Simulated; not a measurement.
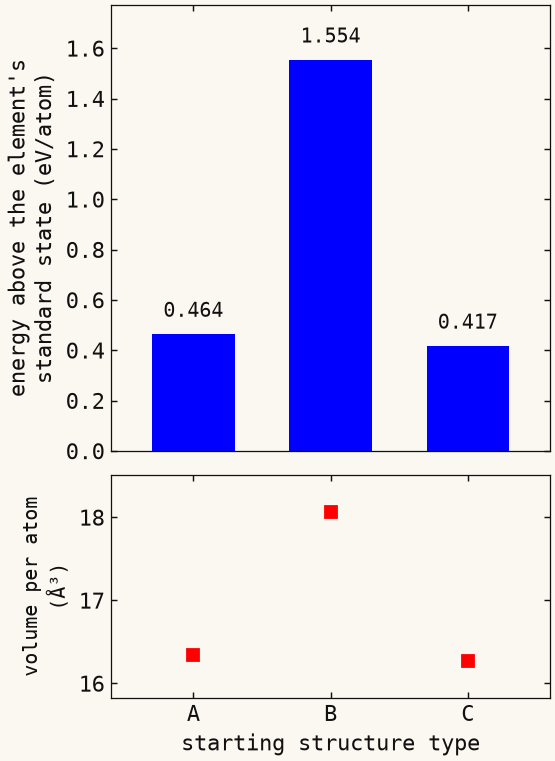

Plotted: energy above the element's standard state of each starting structure type, with the volume per atom below, for W. The labels are replaced by letters. In alphabetical order the cases are: alpha-mercury type; indium (bct); simple cubic.

Method: a formula put on the sites of a structure type, uncorrected energy per atom over the elements' standard states (H N O F Cl as gases), plane-wave PAW DFT, cell and atoms relaxed at 0 K and 0 GPa, spin start parallel or as listed, metals to 4 meV/atom. Level: r2SCAN, no spin polarisation.

- wave cutoff: 500 eV

The names give the starting types; a cell can relax into another structure.

Which letter stands for which starting structure type?

Answer. A: alpha-mercury type (0.464 eV/atom); B: simple cubic (1.554 eV/atom); C: indium (bct) (0.417 eV/atom).

Time and hardware: 3 timed runs behind this (r2SCAN cell relaxation) needed 50 s to 4.2 min of wall time each, on one thread (processor not recorded). The program was a development build.
